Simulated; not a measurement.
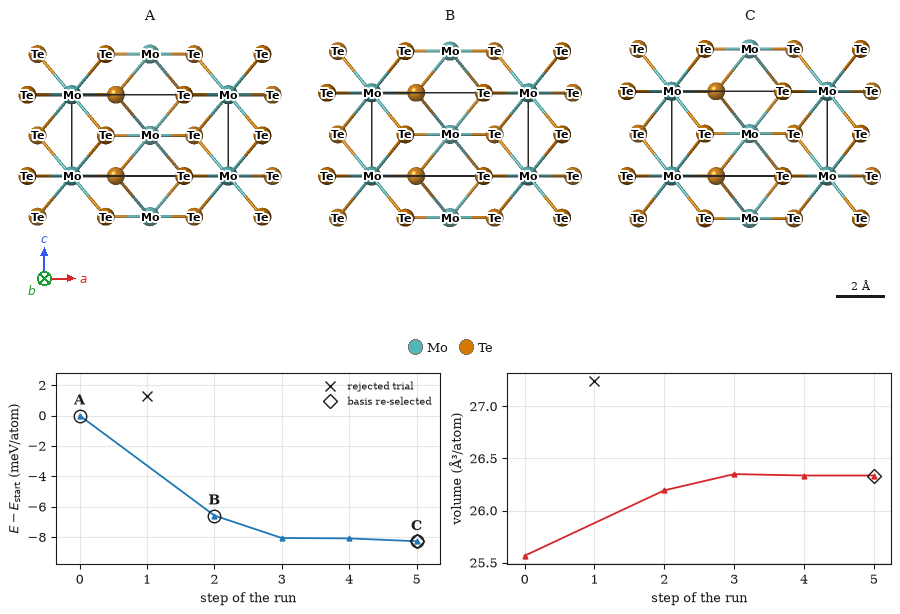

Frames of a relaxation of solid Te2Mo (built on the rutile type), marked on the history of the run. Style: ball-and-stick. Shown: the cell of the calculation, along the b axis.

Computed with DFT, r2SCAN+rVV10, plane waves, PAW. (plane-wave cutoff 500 eV; k-point mesh 4 × 4 × 6; occupations fermi dirac; smearing width 0.03 eV; no spin polarisation; cell and atoms relaxed; force threshold 0.01 eV/Å; at most 120 steps)

**What happens along the run?**

The largest moves relative to the cell, 0.035 Å, are those of Te atoms. Mo stays in place. The drawn cell changes as follows: a = b 6.661 → 6.622 Å (−0.6 %), c 3.457 → 3.604 Å (+4.2 %); the volume changes by +3.0 %. Near-neighbour distances that change, for instance: Mo–Te 2.658 → 2.677 Å, Mo–Te 2.683 → 2.696 Å. Bond angles that change, for instance: Mo–Te–Mo 80.2° → 83.9°, Te–Mo–Te 99.8° → 96.1°, Te–Mo–Te 80.2° → 83.9°. The space group stays P4_2/mnm (No. 136). Over 3 accepted moves (5 points after the start) the energy falls by 8.3 meV per atom. Largest force component: 0.044 eV/Å at the start, 0.0079 eV/Å at the end. The pressure goes from 1.96 to −0.01 GPa. The line search rejected the trial step at point 1 of the run, counted from 0. The SCF was repeated once at an unchanged geometry on a basis and grid sized afresh for the cell, which shifted the energy by 0.2 meV per atom at most. From step 0 to 2: Te atoms move most (0.02 Å), volume +2.5 %, energy −6.6 meV per atom. From step 2 to 5: volume +0.5 %, energy −1.7 meV per atom.

Run time: the r2SCAN+rVV10 relaxation behind this (6 atoms in its input) needed 75 s on 2 threads of AMD EPYC 7R13 (Zen 3), with a peak memory of 1.1 GiB. Launch command: `dft run input.yaml --threads 2 --pin off --max-ram 20275MiB --backend cpu --events-out ev --progress --plain --runs-dir out`. The host was shared, and the program was a development build.
